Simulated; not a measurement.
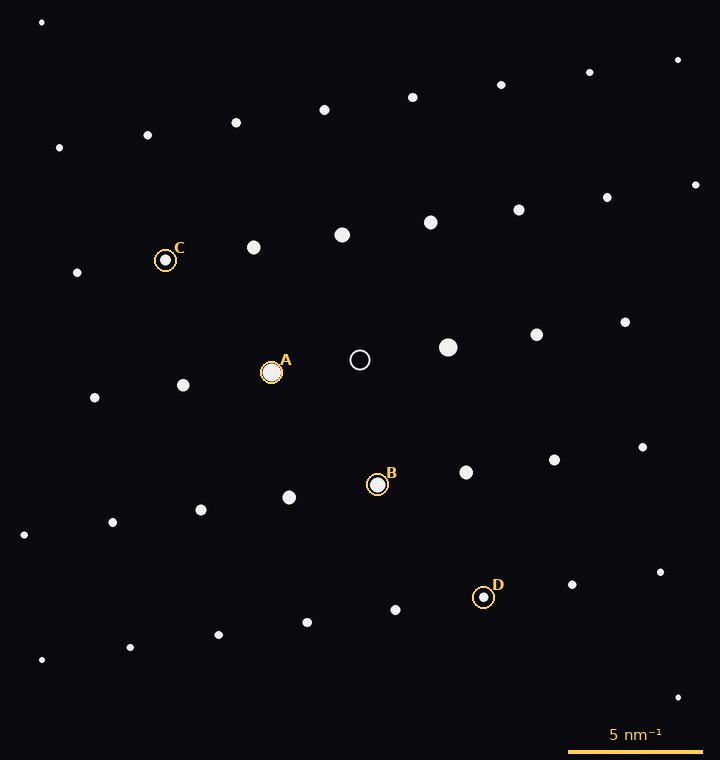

Computed electron diffraction pattern, 80 kV, single scattering only, B = 1 Å². The zone axis points towards the electron source and the pattern is seen from the source side.

La, space group Im-3m (No. 229), a = 4.23 Å. Structure: the end point of a relaxation with DFT, PBE, plane waves (420 eV) with PAW, scalar-relativistic; the starting structure was generated, so it need not be a known form of this composition.

```cif
data_structure
_symmetry_space_group_name_H-M 'Im-3m'
_symmetry_Int_Tables_number 229
_cell_length_a 4.2326
_cell_length_b 4.2326
_cell_length_c 4.2326
_cell_angle_alpha 90.000
_cell_angle_beta 90.000
_cell_angle_gamma 90.000
_cell_volume 75.83
loop_
_atom_site_label
_atom_site_type_symbol
_atom_site_symmetry_multiplicity
_atom_site_Wyckoff_symbol
_atom_site_fract_x
_atom_site_fract_y
_atom_site_fract_z
_atom_site_occupancy
La1 La 2 a 0.00000 0.00000 0.00000 1
```

Spot A is indexed -1 1 0 and spot B 0 0 2.

Give hkl for C, D.

C = 2A − B = -2 2 -2 (d = 1.222 Å). D = −A + 2B = 1 -1 4 (d = 0.998 Å).

Give [uvw].

The cross product of A and B is parallel to [110]; every spot obeys hu + kv + lw = 0.

What are the spacings of A and B and the angle between them?

d(A) = 2.993 Å, d(B) = 2.116 Å, and the angle is 90.0°.

A run of the PBE relaxation behind this took 5.3 s (wall time) on 2 threads of Arm Neoverse V2, with a peak memory of 0.31 GiB. Command: `dft run input.yaml --threads 2 --pin off --max-ram 6144MiB --backend cpu --events-out ev --progress --plain --runs-dir out`. The host was shared, so the time is rough. The program was a development build.
